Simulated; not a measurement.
InAs (space group P6_3/mmc, No. 194). Coordinates: the input geometry of an electronic-structure calculation (not necessarily at equilibrium); the starting structure was generated, so it need not be a known form of this composition.

```cif
data_structure
_symmetry_space_group_name_H-M 'P6_3/mmc'
_symmetry_Int_Tables_number 194
_cell_length_a 4.6076
_cell_length_b 4.6076
_cell_length_c 5.9962
_cell_angle_alpha 90.000
_cell_angle_beta 90.000
_cell_angle_gamma 120.000
_cell_volume 110.25
loop_
_atom_site_label
_atom_site_type_symbol
_atom_site_symmetry_multiplicity
_atom_site_Wyckoff_symbol
_atom_site_fract_x
_atom_site_fract_y
_atom_site_fract_z
_atom_site_occupancy
In1 In 2 c 0.33333 0.66667 0.25000 1
As1 As 2 d 0.66667 0.33333 0.25000 1
```

Bonds are taken as As–In below 3.4 Å. Simplification: prune 0- and 1-connected atoms, fold 2-connected ones into links.

What net does this leave?

The result is a uninodal 5-connected, three-periodic net: In and As are 5-connected nodes. It is the bnn net, known from eclipsed honeycomb layers linked along c. It is a single net, without interpenetration.

```tsv
node	links	point symbol	coordination sequence
In and As	5	4⁶·6⁴	5 14 29 50 77 110 149 194
```

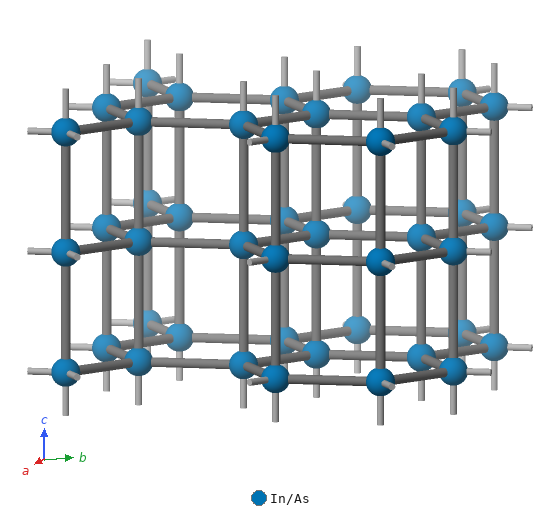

Nodes are coloured by topological kind. Edges to nodes outside the piece are drawn as stubs.

Time and hardware: the HSE06 single point behind this (4 atoms in its input) took 30 s on 4 threads (processor not recorded). Launch command: `dft run input.yaml --threads 4 --pin off --max-ram 3686MiB --backend cpu --events-out ev --progress --plain --runs-dir out`. The program was a development build.
